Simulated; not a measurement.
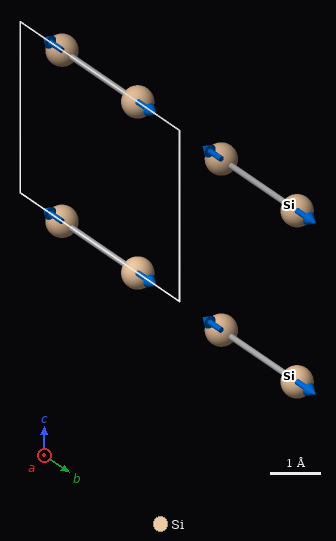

This is a relaxation of solid Si (a generated structure, set up in I4/mmm) (coarse preliminary run). The starting structure is drawn; blue arrows show the displacements (the part carried along by the change of the cell is left out), 10 times their true length.

The picture is a ball-and-stick view of the cell of the calculation, repeated 1 × 2 × 1 with one cell outlined, seen along the a axis.

These are results of DFT PBE, scalar-relativistic, plane waves, PAW, not measurements.

Input file:
```yaml
crystal:
  lattice:
    - [-2.02094346, 2.02094346, 2.67149412]
    - [2.02094346, -2.02094346, 2.67149412]
    - [2.02094346, 2.02094346, -2.67149412]
  atoms:
    - { symbol: Si, position: [0.73762837, 0.73762837, 0.0] }
    - { symbol: Si, position: [0.26237163, 0.26237163, 0.0] }
basis:
  ecutwfc: 420
kpoints:
  mp_grid: { grid: [6, 6, 6] }
hamiltonian:
  xc: pbe
scf:
  occupations: { method: gaussian, width: 0.1 }
  lower_state_search: "off"
output:
  forces: true
  stress: true
  eigenvalues: true
relax:
  adjacent_minimum: "off"
  f_tol: 0.04
  max_steps: 70
  cell: { stress_tol: 0.4 }
```

Command:
```bash
dft run input.yaml --threads 1 --pin off --max-ram 2560MiB --backend cpu --events-out ev --progress --plain --runs-dir out
```

### What did the optimiser do to the structure, and how much energy did it gain?

The largest moves relative to the cell, 0.063 Å, are those of Si1 and Si2. Si1 goes along [1 1 0]. The volume changes by −25.3 %, with a = b = c 3.912 → 3.590 Å (−8.2 %), α 117.8° → 120.2°, β 117.8° → 120.2°, γ 93.9° → 89.7°. Near-neighbour distances that change, for instance: Si1–Si2 2.861 → 2.531 Å, Si1–Si2 (another image) 2.804 → 2.547 Å, Si1–Si2 (another image) 2.539 → 2.546 Å. Within 0.06 Å the space group is I4/mmm at the start and Pm-3m at the end; at a tighter tolerance it can be lower. The energy falls by 354 meV per atom in 4 accepted moves (5 points after the start). Largest force component: 0.39 eV/Å at the start, 0.0016 eV/Å at the end. The pressure goes from −14.27 to −0.15 GPa. The SCF was repeated once at an unchanged geometry on a basis and grid sized afresh for the cell, which shifted the energy by 0.1 meV per atom at most. The run took 9 s on 1 thread of Arm Neoverse N1, with other jobs on the host, peak memory 0.28 GiB.
